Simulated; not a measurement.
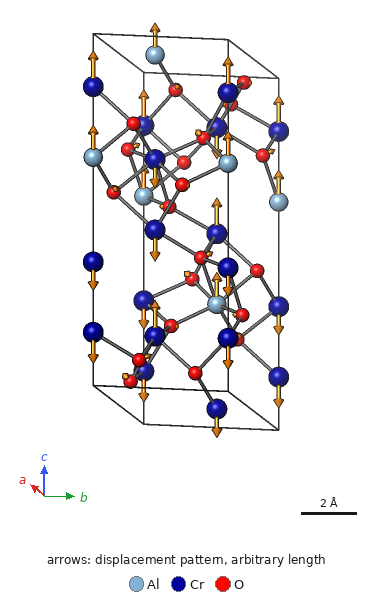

The lowest optical mode of crystalline AlCr$_{3}$O$_{6}$ (a generated structure), space group R3 (No. 146), at the zone centre. The orange arrows give the relative displacements of the atoms. The picture is a ball-and-stick view of the conventional cell (3 times the calculation's cell), seen from a free direction. Lengths and directions refer to the drawn axes.

Level of theory: DFT PBE, scalar-relativistic, plane waves, PAW.

Input file:
```yaml
crystal:
  lattice:
    - [2.4877638613, 1.436311135, 4.4994729254]
    - [-2.4877638613, 1.436311135, 4.4994729254]
    - [0.0, -2.87262227, 4.4994729254]
  atoms:
    - { symbol: Al, position: [0.3512031921, 0.3512031921, 0.3512031921] }
    - { symbol: Cr, position: [0.1505720174, 0.1505720174, 0.1505720174], spin: 2.7 }
    - { symbol: Cr, position: [0.8490063222, 0.8490063222, 0.8490063222], spin: 2.64 }
    - { symbol: Cr, position: [0.648890516, 0.648890516, 0.648890516], spin: 2.66 }
    - { symbol: O, position: [0.2452201663, 0.5528189518, 0.9568766555] }
    - { symbol: O, position: [0.5528189518, 0.9568766555, 0.2452201663] }
    - { symbol: O, position: [0.9568766555, 0.2452201663, 0.5528189518] }
    - { symbol: O, position: [0.7348189637, 0.4472303311, 0.0633628838] }
    - { symbol: O, position: [0.4472303311, 0.0633628838, 0.7348189637] }
    - { symbol: O, position: [0.0633628838, 0.7348189637, 0.4472303311] }
basis:
  ecutwfc: 420
kpoints:
  mp_grid: { grid: [6, 6, 6] }
hamiltonian:
  xc: pbe
scf:
  occupations: { method: gaussian, width: 0.02 }
output:
  eigenvalues: true
  populations: true
magnetization:
  spin_polarized: true
phonons:
  method: dfpt
  dielectric: true
  rigid_motions: translations
  eigenvectors: true
  qmesh: [2, 2, 2]
  temperatures: { t_max: 1000, t_step: 100 }
  qpath:
    path:
      - [[0.0, 0.0, 0.0], [-0.5, -0.5, -0.5], [-0.5, -0.23459994, -0.76540006]]
      - [[-0.23459994, 0.23459994, -0.5], [0.0, 0.0, -0.5], [0.0, 0.0, 0.0], [0.0, 0.36729997, -0.36729997]]
      - [[-0.36729997, 0.0, -0.63270003], [-0.5, 0.0, -0.5], [0.0, 0.0, 0.0]]
    npoints: 8
```

Launched with:
```bash
dft run input.yaml --threads 4 --pin off --max-ram 8192MiB --backend cpu --events-out ev --progress --plain --runs-dir out
```

Frequencies are those without the non-analytic (LO–TO) term.

Is the structure stable against all modes at this point?

Yes: this softest mode has a real frequency, and so have all others here. That speaks for this wave vector alone: the rest of the zone isn't judged here. This is the A mode at 242 cm⁻¹, the lowest optical level, infrared- and Raman-active by symmetry. The kinetic energy is shared as Cr 82 %, Al 15 %, O 3 %. Its infrared intensity is 0.002 (D/Å)²/amu.

Time and hardware: the PBE phonon run behind this needed 72 min on 4 threads of Intel Xeon at 2.7 GHz, with a peak memory of 3.8 GiB. The host was shared with other jobs. The program was a development build.
